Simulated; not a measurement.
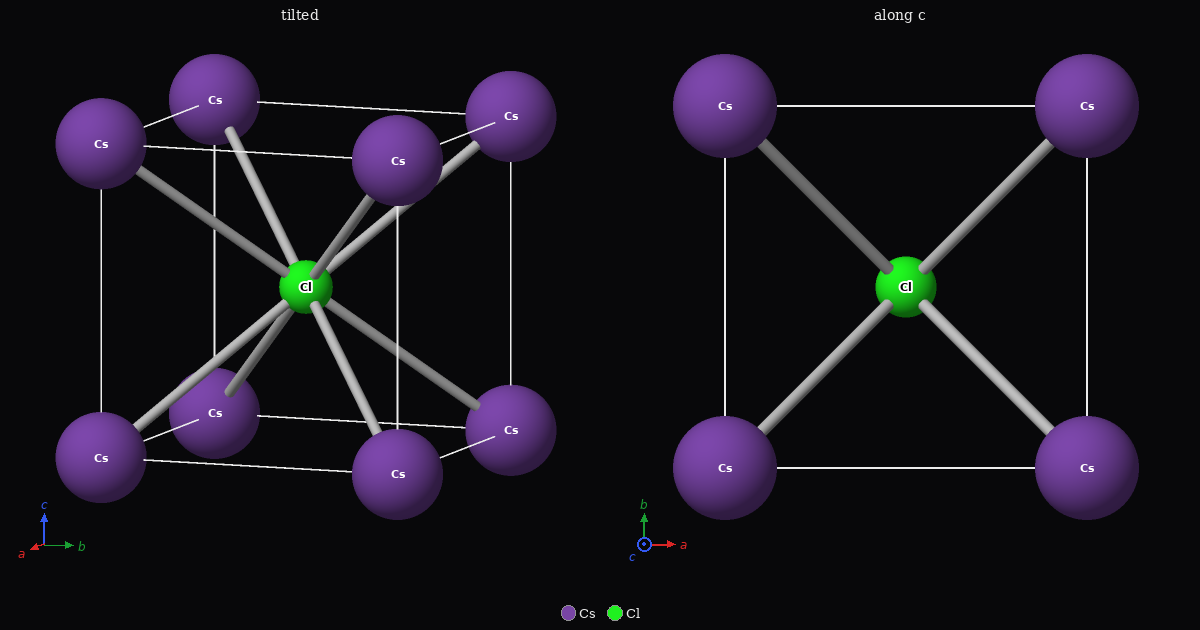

A ball-and-stick picture of a crystal structure, seen slightly off an axis and along the c axis. One conventional unit cell is framed, with atoms on its boundary repeated. Cell: a = 3.83 Å, b = 3.83 Å, c = 3.83 Å, α = 90.00°, β = 90.00°, γ = 90.00°.

The picture shows a generated cell, made by putting these elements into a known structure type (the compound may or may not exist in this form); the geometry isn't optimised. A calculation with the program used it as input.

> Notes on the structure:

Chemical formula CsCl. Its lattice is primitive cubic, its space group Pm-3m (No. 221). In terms of structure types, this is caesium chloride (CsCl, B2) type. Cell content: 1 Cs, 1 Cl, that is 1 formula unit. The coordination shell of Cs holds eight Cl in a cubic arrangement at about 3.3 Å. Around each Cl lie eight Cs in a cubic arrangement at about 3.3 Å. The bonds build a three-dimensional framework.

Level of theory and settings: DFT, PAW plane waves, PBE, spin-orbit, a kinetic-energy cutoff of 420 eV, k-grid 7×7×7, Fermi-Dirac smearing of 0.1 eV, no moments seeded, so the run stays non-magnetic, spinor wavefunctions.

> Classify it as metallic or gapped, with the value.

An insulator at this level, with a gap of 4.93 eV on the k-mesh.

> List the Bader charges.

Cs +0.80 e; Cl -0.80 e.

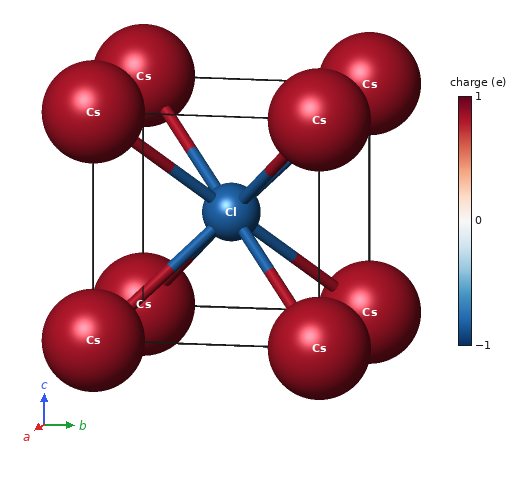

The atoms coloured by those charges. The run's cell of 2 atoms is drawn.

> Can this geometry be taken as optimised?

No. All forces vanish to within 0.01 eV/Å. The pressure is 8.2 GPa, so the cell would expand.

Timing: the run behind this (2 atoms in its input) took 14 s on 2 threads (processor not recorded). The program was a development build.
